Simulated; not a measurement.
**BN: density, localisation and related maps**

Input

```
crystal:
  lattice:
    - [2.3963030887, 0.0, 0.0]
    - [-1.1981515443, 2.1657893446, 0.0]
    - [0.0, 0.0, 6.8931397728]
  atoms:
    - { symbol: B, position: [0.3279845673, 0.6559691346, 0.25] }
    - { symbol: B, position: [0.6720154327, 0.3440308654, 0.75] }
    - { symbol: "N", position: [0.6580090538, 0.3160181076, 0.25] }
    - { symbol: "N", position: [0.3419909462, 0.6839818924, 0.75] }
kpoints:
  mp_grid: { grid: [9, 9, 4] }
  band_path:
    path:
      - [0.0, 0.0, 0.0]
      - [0.5, 0.0, 0.0]
      - [0.3333333333, 0.3333333333, 0.0]
      - [0.0, 0.0, 0.5]
      - [0.5, 0.0, 0.5]
      - [0.3333333333, 0.3333333333, 0.5]
      - [0.388021, 0.304688, 0.0]
      - [0.0, 0.5, 0.0]
    npoints: 1
hamiltonian:
  xc: hse06
scf:
  occupations: { method: fixed }
  n_extra_bands: 5
output:
  forces: true
  stress: true
  eigenvalues: true
  write_density: true
  write_potential: true
  elf: true
  volumetric_format: npy
```

Run with:

```sh
dft run input.yaml --threads 4 --pin off --max-ram 3686MiB --backend cpu --events-out ev --progress --plain --runs-dir out
```

Below, planes, directions and counts refer to the conventional cell (a = 2.40 Å, b = 4.33 Å, c = 6.89 Å, α = 90.00°, β = 90.00°, γ = 90.00°).

Space group Cmcm; started from the h-MgO (five-fold) prototype, which need not be the ambient phase; changed on purpose from its base cell (uniaxial x strain -4.2%); computed pressure about 16 GPa in this cell.

Method: DFT, HSE06, plane waves, PAW.

The density is the valence pseudo-density of a PAW calculation; it isn't the true density close to the nuclei.

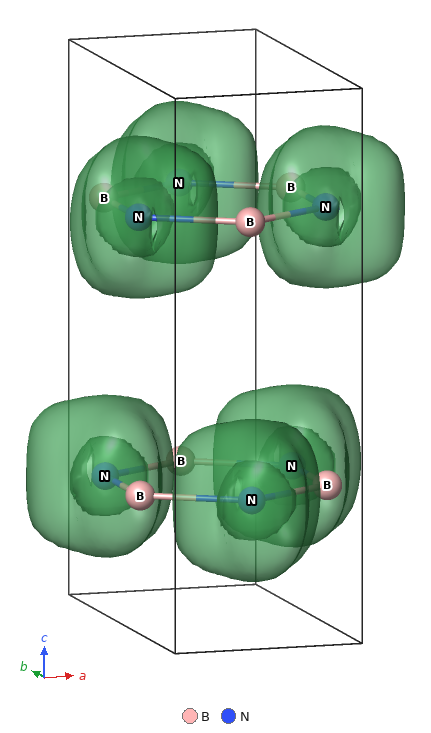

Figure 1. Isosurface of the electron localisation function at 0.7 (green), seen slightly off an axis. Only the valence region is drawn (cores and ρ < 0.01 e/Å³ removed). Sticks mark near contacts.

Q: What do the ELF domains correspond to?

A: The surface consists of four regions on N in which the atom's valence shell and bonds are merged, counted in one cell of 8 atoms. Regions shared between cells count once. Profiles from the grid: B–N (1.41 Å): the ELF peaks at about 0.95 between the atoms; a shared but strongly polarised pair.

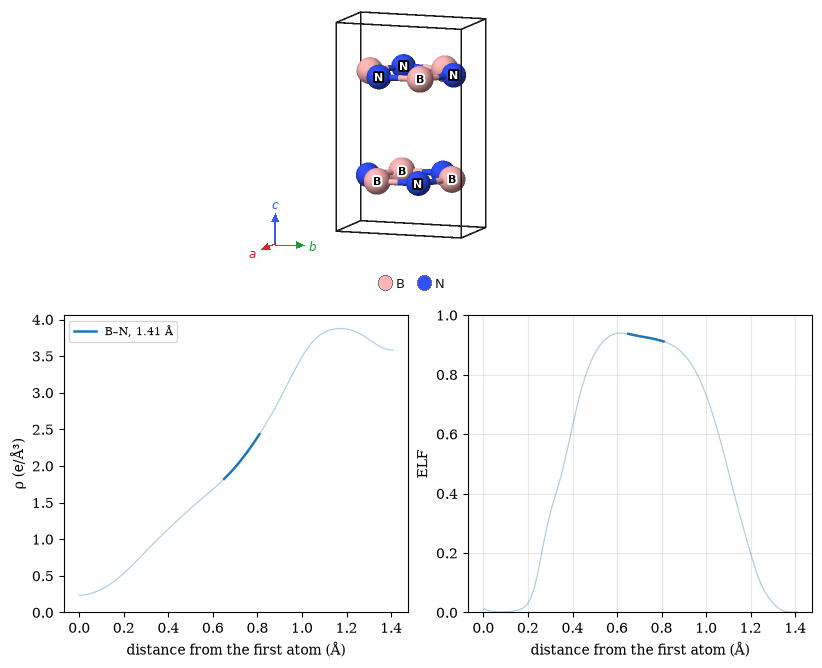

Figure 2. Valence electron density and electron localisation function along straight lines between neighbouring atoms. Thin, pale parts lie inside the atomic spheres. The structure is drawn too.

Q: What kind of bonding do the profiles show?

A: B–N (1.41 Å): the density is about 2 e/Å³ at the midpoint; the ELF peaks at about 0.95 between the atoms: a polar covalent bond.

Q: Does the calculation give a band gap?

A: It is gapped, with a Kohn–Sham gap of 5.5 eV at the computed k-points, an upper bound to the gap of this method.

The HSE06 single point behind this (4 atoms in its input) needed 48 s of wall time on 4 threads of Intel Xeon Platinum 8375C (Ice Lake), with a peak memory of 1.7 GiB. The host was shared, and the program was a development build.
